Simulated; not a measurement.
System: CuO.

Input

```
crystal:
  lattice:
    - [3.42205097, 0.0, 0.0]
    - [0.0, 3.42205097, 0.0]
    - [0.0, 0.0, 4.26046148]
  atoms:
    - { symbol: Cu, position: [0.0, 0.5, 0.0] }
    - { symbol: Cu, position: [0.5, 0.0, 0.5] }
    - { symbol: O, position: [0.0, 0.0, 0.25] }
    - { symbol: O, position: [0.0, 0.0, 0.75] }
hamiltonian:
  xc: pbe
  pseudopotentials: { kind: paw, source: jth }
kpoints:
  mp_grid: { grid: [8, 8, 6] }
  band_path:
    path:
      - [[0.0, 0.0, 0.0], [0.0, 0.5, 0.0], [0.5, 0.5, 0.0], [0.0, 0.0, 0.0], [0.0, 0.0, 0.5], [0.0, 0.5, 0.5], [0.5, 0.5, 0.5], [0.0, 0.0, 0.5]]
      - [[0.0, 0.5, 0.0], [0.0, 0.5, 0.5]]
      - [[0.5, 0.5, 0.0], [0.5, 0.5, 0.5]]
    npoints: 14
scf:
  occupations: { method: fermi_dirac, width: 0.05 }
  n_extra_bands: 10
output:
  forces: true
  stress: true
  eigenvalues: true
  fatbands: false
  write_density: true
  write_potential: true
  elf: true
  volumetric_format: npy
```

Launched as:

```sh
dft run input.yaml --threads 2 --pin off --max-ram 5632MiB --backend cpu --events-out ev --progress --plain --runs-dir out
```

Below, planes, directions and counts refer to the conventional cell (a = 3.42 Å, b = 3.42 Å, c = 4.26 Å, α = 90.00°, β = 90.00°, γ = 90.00°).

Space group P4₂/mmc; a generated structure, not necessarily the stable one; built by placing these elements on a known structure type; computed pressure about −3 GPa in this cell.

Theory: Kohn-Sham DFT of a periodic cell, PBE, JTH PAW.

Predict the valence pseudo-density and electron localisation function between the atoms.

Cu–O (2.02 Å): ρ is about 0.52 e/Å³ halfway; the ELF peaks at about 0.85 in the valence shell of O, 0.6 Å from its nucleus, and is about 0.20 at the midpoint: no shared electron pair shows on this line.

Does the calculation make it a metal, or give it a gap?

It has no gap at the Fermi level in this calculation; for some compounds with open d or f shells that is a failure of the functional, or of the magnetic order tried, and not a property.

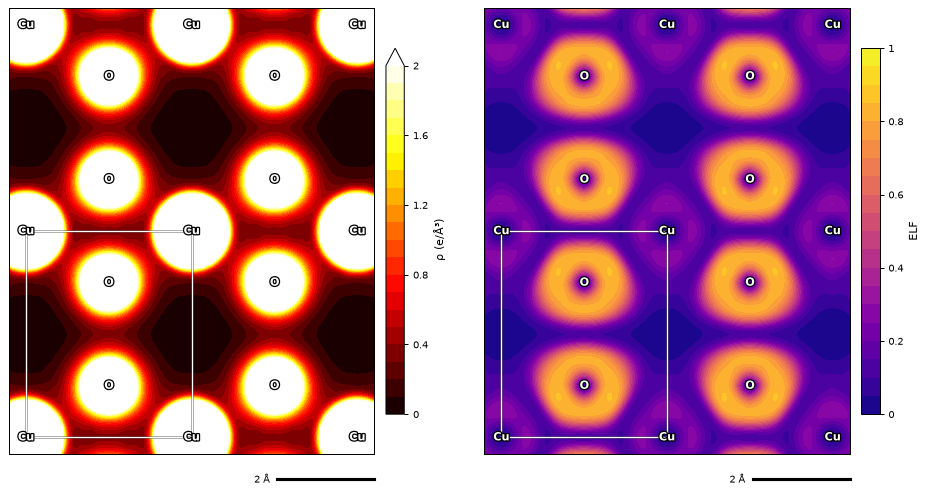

Computed valence pseudo-density and electron localisation function on the (010) plane of the conventional cell, in this order. 

In a PAW calculation such maps are meaningful between the atoms, not at the nuclei.

The PBE band structure behind this (4 atoms in its input) took 32 s of wall time on 2 threads of Arm Neoverse V1, with a peak memory of 1 GiB. The host was shared, so the time is rough. The program was a development build.
